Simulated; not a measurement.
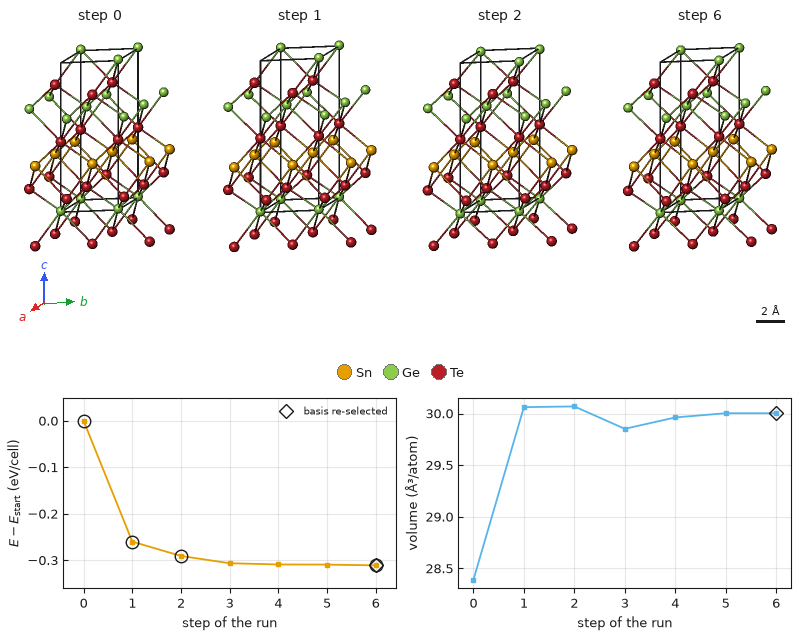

Frames of a relaxation of a crystal of SnGe₂Te₃ (a generated structure, set up in P3m1) (coarse preliminary run), marked on the history of the run. Style: ball-and-stick. Shown: the cell of the calculation, slightly off an axis.

These are results of DFT PBE, scalar-relativistic, plane waves, PAW, not measurements. Set-up: plane-wave cutoff 420 eV; k-point mesh 6 × 6 × 2; occupations gaussian; smearing width 0.1 eV; no spin polarisation; cell and atoms relaxed; force threshold 0.04 eV/Å; at most 70 steps.

What happens along the run?

Answer. A Te atom moves most relative to the cell: 0.21 Å along +c. By element the largest moves are Te 0.21 Å, Ge 0.12 Å, Sn 0.03 Å. The drawn cell changes as follows: a = b 4.211 → 4.314 Å (+2.5 %), c 11.094 → 11.169 Å (+0.7 %); the volume changes by +5.7 %. Among the contacts that change: Sn–Te 2.827 → 3.016 Å, Sn–Te 3.316 → 3.441 Å, Ge–Te 3.316 → 3.260 Å, Ge–Te 2.827 → 2.877 Å. Bond angles that change, for instance: Te–Sn–Te 96.3° → 91.3°, Sn–Te–Sn 96.3° → 91.3°, Te–Sn–Te 91.8° → 95.2°. The space group stays P3m1 (No. 156). Over 5 accepted moves (6 points after the start) the energy falls by 0.311 eV per cell of the calculation. Largest force component: 1.5 eV/Å at the start, 0.013 eV/Å at the end. Pressure: 4.01 GPa at the start and −0.01 GPa at the end. At 1 point the geometry stayed and the basis and grid were re-selected for the new cell (energy shift of 1.6 meV per cell of the calculation at most each time). Energy changes below include the shifts from bases selected anew. From step 0 to 1: a Te atom moves most (0.20 Å), volume +5.9 %, energy −0.260 eV per cell of the calculation. From step 1 to 2: a Ge atom moves most (0.14 Å), energy −30.8 meV per cell of the calculation. From step 2 to 6: a Te atom moves most (0.05 Å), volume −0.2 %, energy −20.2 meV per cell of the calculation.

```json
{"step": "0", "E − E(0), meV/atom": "0.00", "largest force component, eV/Å": "1.5421", "pressure, GPa": "4.01", "volume, Å³/atom": "28.390", "note": ""}
{"step": "1", "E − E(0), meV/atom": "-43.31", "largest force component, eV/Å": "0.6215", "pressure, GPa": "-0.06", "volume, Å³/atom": "30.061", "note": ""}
{"step": "2", "E − E(0), meV/atom": "-48.45", "largest force component, eV/Å": "0.3334", "pressure, GPa": "-0.43", "volume, Å³/atom": "30.069", "note": ""}
{"step": "3", "E − E(0), meV/atom": "-51.05", "largest force component, eV/Å": "0.0577", "pressure, GPa": "0.03", "volume, Å³/atom": "29.852", "note": ""}
{"step": "4", "E − E(0), meV/atom": "-51.49", "largest force component, eV/Å": "0.0422", "pressure, GPa": "0.02", "volume, Å³/atom": "29.962", "note": ""}
{"step": "5", "E − E(0), meV/atom": "-51.55", "largest force component, eV/Å": "0.0132", "pressure, GPa": "0.00", "volume, Å³/atom": "30.003", "note": ""}
{"step": "6", "E − E(0), meV/atom": "-51.81", "largest force component, eV/Å": "0.0133", "pressure, GPa": "-0.01", "volume, Å³/atom": "30.003", "note": "same geometry, new basis"}
```

Run time: the PBE cell relaxation behind this (6 atoms in its input) took 3.7 min of wall time on one thread of AMD EPYC (Zen 3), with a peak memory of 0.48 GiB. Command: `dft run input.yaml --threads 1 --pin off --max-ram 2560MiB --backend cpu --events-out ev --progress --plain --runs-dir out`. The host was shared, and the program was a development build.
